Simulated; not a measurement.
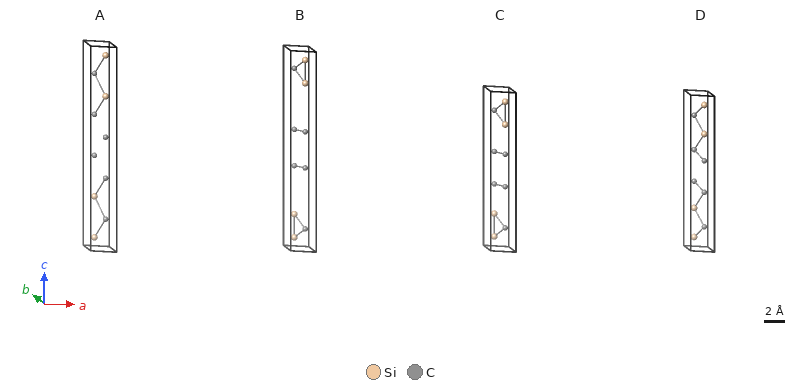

4 geometries from one relaxation of solid Si2C3 (a generated structure, set up in P-3m1) (coarse preliminary run), in shuffled order. Style: ball-and-stick. Shown: the cell of the calculation, slightly off an axis.

Computed with DFT PBE, scalar-relativistic, plane waves, PAW. (plane-wave cutoff 420 eV; k-point mesh 6 × 6 × 1; occupations gaussian; smearing width 0.1 eV; no spin polarisation; cell and atoms relaxed; force threshold 0.04 eV/Å; at most 70 steps)

### Order the frames from highest to lowest energy.

A, D, C, B. They are steps 0, 5, 12, 24, at +2577 meV per atom, +1261 meV per atom, +33.2 meV per atom relative to the last. The largest moves relative to the cell, 1.73 Å, are those of Si atoms. Largest moves by element: Si 1.73 Å, C 1.24 Å. Cell: a = b 2.726 → 2.662 Å (−2.3 %), c 21.397 → 20.909 Å (−2.3 %). Volume −6.8 %. Some distances before and after: C–Si 2.656 → 5.292 Å, Si–Si 4.279 → 2.424 Å, C–C 2.656 → 1.537 Å, C–Si 2.656 → 1.898 Å. New near contacts form: C–C (2.66 → 1.54 Å). The space group stays P-3m1 (No. 164). Over 23 accepted moves (24 points after the start) the energy falls by 2577 meV per atom. The largest force component goes from 2.1 to 0.024 eV/Å. Pressure: −21.02 GPa at the start and −0.12 GPa at the end. At 1 point the geometry stayed and the basis and grid were re-selected for the new cell (energy shift of 1.1 meV per atom at most each time).

Limits of the set-up: the k-point mesh may be coarse for a cell with partly filled bands.

The PBE cell relaxation behind this (10 atoms in its input) needed 1.9 min on one thread of Intel Xeon at 2.7 GHz, with a peak memory of 0.4 GiB. Launch command: `dft run input.yaml --threads 1 --pin off --max-ram 2560MiB --backend cpu --events-out ev --progress --plain --runs-dir out`. The host was shared with other jobs. The program was a development build.
